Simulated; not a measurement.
W

```cif
data_structure
_symmetry_space_group_name_H-M 'P 1'
_symmetry_Int_Tables_number 1
_cell_length_a 2.8496
_cell_length_b 2.8496
_cell_length_c 5.0768
_cell_angle_alpha 90.000
_cell_angle_beta 90.000
_cell_angle_gamma 120.000
_cell_volume 35.70
loop_
_atom_site_label
_atom_site_type_symbol
_atom_site_fract_x
_atom_site_fract_y
_atom_site_fract_z
_atom_site_occupancy
W1 W 0.33333 0.66667 0.25000 1
W2 W 0.66667 0.33333 0.75000 1
```

Space group P6₃/mmc; set up as W, hcp; a generated structure, not necessarily the stable one; changed on purpose from its base cell (volume × 1.08); computed pressure about −18 GPa in this cell.

Method: DFT, PBE, plane waves (420 eV) with PAW, scalar-relativistic.

Question: Predict the valence pseudo-density and electron localisation function between the atoms.

Answer: W–W (2.85 Å): ρ at the midpoint is about 0.36 e/Å³; the ELF is about 0.35 at the midpoint.

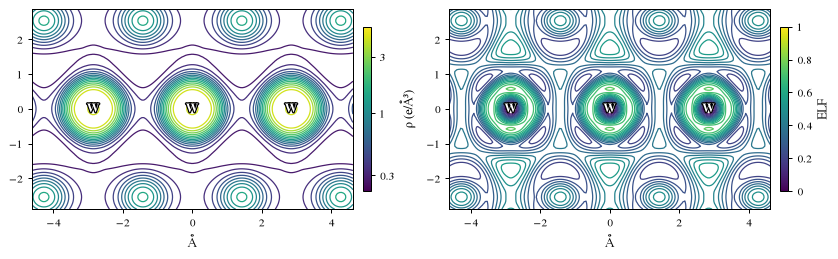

Computed valence pseudo-density and electron localisation function on the (010) plane of the conventional cell, in this order. Atoms just off the plane (W, 0.8 Å away) can leave unmarked features too.

The density is the valence pseudo-density of a PAW calculation; it isn't the true density close to the nuclei.

Cost: the PBE equation of state behind this (2 atoms in its input) took 7.2 s on one thread of Intel Xeon Platinum 8259CL (Skylake/Cascade Lake). The command was `dft run input.yaml --threads 1 --pin off --max-ram 3584MiB --backend cpu --events-out ev --progress --plain --runs-dir out`. The host was shared with other jobs. The program was a development build.
